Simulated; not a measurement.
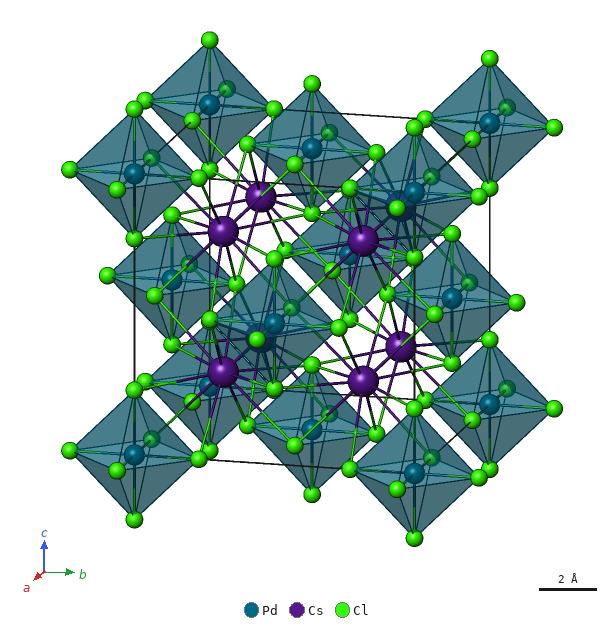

View slightly off an axis, drawn as a polyhedral model. The parallelepiped is the conventional unit cell. A few atoms beyond the faces are included. Cell: a = 10.26 Å, b = 10.26 Å, c = 10.26 Å, α = 90.00°, β = 90.00°, γ = 90.00°.

The geometry is that of a generated cell, made by putting these elements into a known structure type (the compound may or may not exist in this form), without relaxation. It was run through an electronic-structure code as a DFT input.

Notes on the structure:

The material is Cs2PdCl6. The atoms follow space group Fm-3m (No. 225); the Bravais lattice is face-centred cubic. One cell contains 8 Cs, 4 Pd, 24 Cl, 36 atoms in all. The polyhedra are PdCl6 octahedra; they share no atoms with one another. The neighbours of Pd are six Cl in an octahedral arrangement at about 2.4 Å. About every Cs there are twelve Cl in a cuboctahedral arrangement at about 3.6 Å. Cl is coordinated by four Cs and one Pd in a distorted square pyramidal arrangement (about 3.6 Å to Cs, 2.4 Å to Pd). With all bonds counted the structure is a three-dimensional framework. Leaving out the bonds to Cs, what remains is separate PdCl6 groups.

The numbers come from DFT, PAW plane waves, PBE, using a 420 eV plane-wave basis, k-points about 0.21 Å⁻¹ apart, Gaussian smearing of 0.044 eV, no spin polarisation.

Is it conducting or gapped at this level?

A semiconductor at this level, with a gap of 1.35 eV on the k-mesh.

How are the electrons shared out in a Bader analysis?

Cs +0.86 e; Pd +0.95 e; Cl -0.45 e.

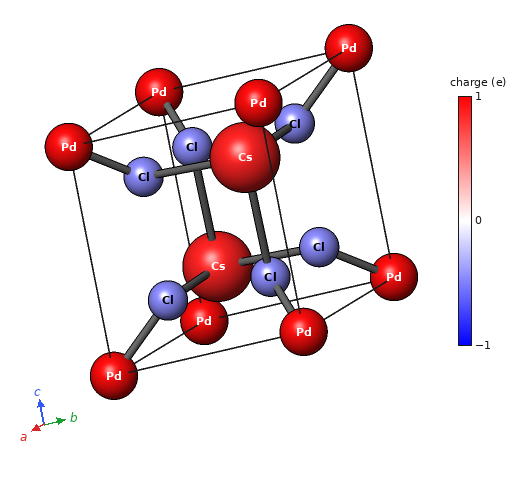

The atoms coloured by those charges. The run's cell of 9 atoms is drawn, so axes and origin can differ from the first picture.

Can this geometry be taken as optimised?

No. The largest force is 0.14 eV/Å, on Cl. The pressure is 0.7 GPa, so the cell would expand.

Timing: the run behind this (9 atoms in its input) took 55 s of wall time on one thread (processor not recorded). The program was a development build.
